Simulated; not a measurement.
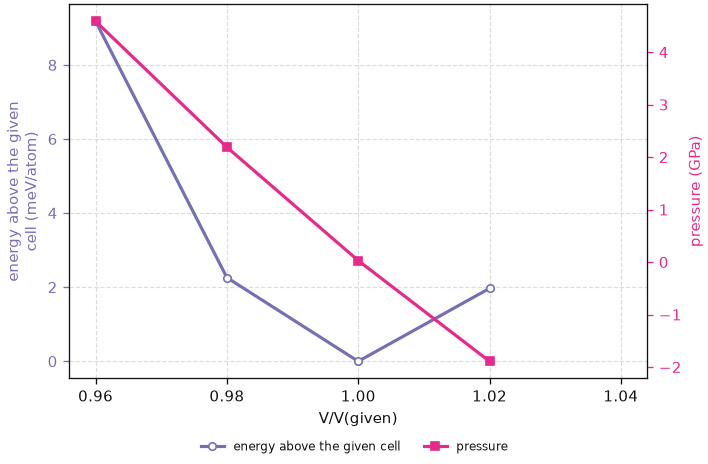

The figure shows the energy above the given cell and pressure against V/V(given) for EuO, space group Fm-3m (No. 225) (cell built by us, not taken from a database).

The given structure:
```cif
data_structure
_symmetry_space_group_name_H-M 'P 1'
_symmetry_Int_Tables_number 1
_cell_length_a 3.6009
_cell_length_b 3.6009
_cell_length_c 3.6009
_cell_angle_alpha 60.000
_cell_angle_beta 60.000
_cell_angle_gamma 60.000
_cell_volume 33.02
loop_
_atom_site_label
_atom_site_type_symbol
_atom_site_fract_x
_atom_site_fract_y
_atom_site_fract_z
_atom_site_occupancy
Eu1 Eu 0.50000 0.50000 0.50000 1
O1 O 0.00000 0.00000 0.00000 1
```

Method: plane-wave density functional theory, PAW datasets, Gaussian smearing 0.05 eV: equation of state, the given zero-pressure cell scaled in volume with shape and atoms relaxed (as far as symmetry leaves them free). Level: r2SCAN with rVV10, collinear spin. Hubbard U_eff: Eu 4 eV. The state reached is ferromagnetic.

exact exchange fraction 0; fraction rule fixed; exchange screening 0 1/Å; wave cutoff 500 eV; k mesh 8×8×8.

V(given) is 16.51 Å³/atom.

The point at V/V(given) 1.04 is left out of the plot. What does the calculation give there?

```tsv
V/V(given)	energy above the given cell (meV/atom)	pressure (GPa)
1.04	7.63	-3.55
```

Note: filled bands differ between k-points; no spin-orbit coupling, which matters for these elements; not tested for a lower state; state of the open shells carried from another run.

Timing: 5 of the runs behind this (inputs of 2 atoms) needed 5 to 5.8 s of wall time each (median 5 s), on 4 threads of Arm Neoverse V1. Launch command: `dft run input.yaml --threads 4 --pin off --max-ram 6144MiB --backend cpu --events-out ev --progress --plain --runs-dir out`. The hosts were shared, so the times are rough. The program was a development build.
